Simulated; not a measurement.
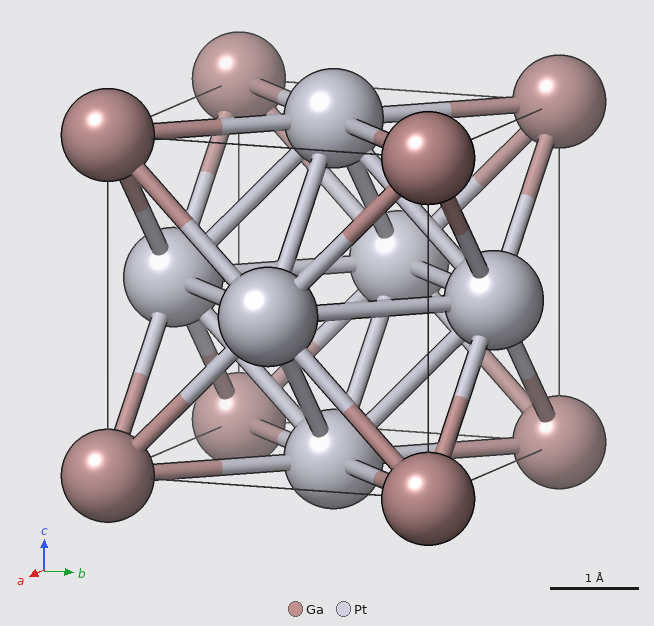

The figure gives a ball-and-stick picture of the atoms, viewed slightly off an axis. The conventional unit cell is outlined; an atom on or near a face, edge or corner is repeated at each equivalent position. Cell: a = 3.94 Å, b = 3.94 Å, c = 3.94 Å, α = 90.00°, β = 90.00°, γ = 90.00°.

It goes back to a random cell made by a generator, so it need not be a real form of the compound. Earlier steps of the study, as a rule a relaxation of our own, may have changed the cell and positions, so they can lie some per cent off the listed ones. It went into a calculation with the program.

In words:

Answer. The structure is one of GaPt3. The lattice is primitive cubic and the space group Pm-3m (No. 221). Type of structure: Cu₃Au (L1₂) type. Cell content 1 Ga, 3 Pt; Z = 1. Around each Ga lie twelve Pt in a cuboctahedral arrangement at about 2.8 Å. The Pt atoms are each bonded to eight Pt and four Ga in a cuboctahedral arrangement (about 2.8 Å to Pt, 2.8 Å to Ga). The bonds build a three-dimensional framework.

Results below were computed with DFT r2SCAN, scalar-relativistic, plane waves, PAW; the settings were a basis cut at 500 eV, Brillouin-zone sampling on a 12×12×12 mesh, Gaussian smearing of 0.1 eV, no spin polarisation.

What is the electronic character?

Answer. No gap: in this calculation bands cross the Fermi level.

How are the electrons shared out in a Bader analysis?

Answer. Ga +0.98 e; Pt -0.33 e.

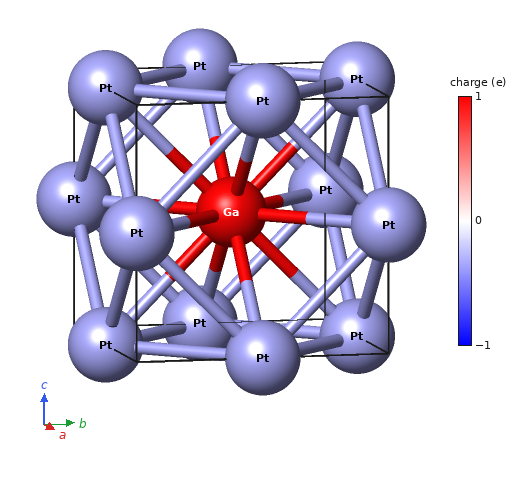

The atoms coloured by those charges. The run's cell of 4 atoms is drawn, so axes and origin can differ from the first picture.

Can this geometry be taken as optimised?

Answer. No. All forces vanish to within 0.01 eV/Å. The pressure is -5.9 GPa, so the cell would contract.

Time and hardware: the r2SCAN single point behind this (4 atoms in its input) took 2.7 min of wall time on one thread of Intel Xeon at 2.5 GHz (Skylake/Cascade Lake), with a peak memory of 0.64 GiB. Command: `dft run input.yaml --threads 1 --pin off --max-ram 2560MiB --backend cpu --events-out ev --progress --plain --runs-dir out`. The host was shared with other jobs. The program was a development build.
